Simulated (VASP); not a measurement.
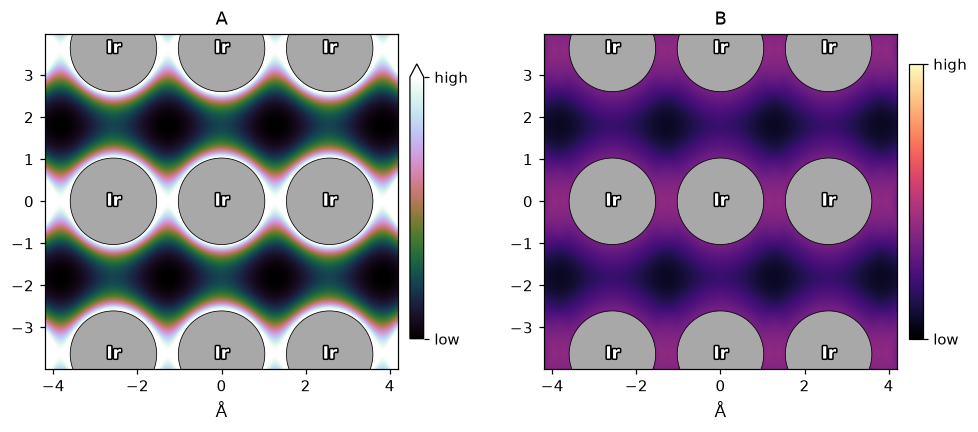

Ir: 2 fields on the (110) plane of the conventional cell, with unlabelled colour scales. Grey discs cover the atomic cores.

Space group Pm-3m; computed pressure about 3 GPa in this cell.

All numbers below come from VASP 6.6.1, Kohn-Sham DFT of a periodic cell, PBE, VASP PAW PBE potentials, recommended.

```
Ir
1.0
     2.57016    0.00000    0.00000
     0.00000    2.57016    0.00000
     0.00000    0.00000    2.57016
Ir
1
Direct
  0.00000 0.00000 0.00000
```

Which field does each panel show? The fields are: electron localisation function and valence pseudo-density.

Answer. Panel A: valence pseudo-density. Panel B: electron localisation function. From the grid: Ir–Ir (2.57 Å): ρ is about 0.52 e/Å³ halfway; the ELF is about 0.40 at the midpoint.

Cost: the PBE single point behind this took 8.5 s (wall time) on one MPI rank of AMD EPYC 9R45 (Zen 5). Launch command: `mpirun -np 1 vasp_std > vasp.out`. The host was shared, so the time is rough.
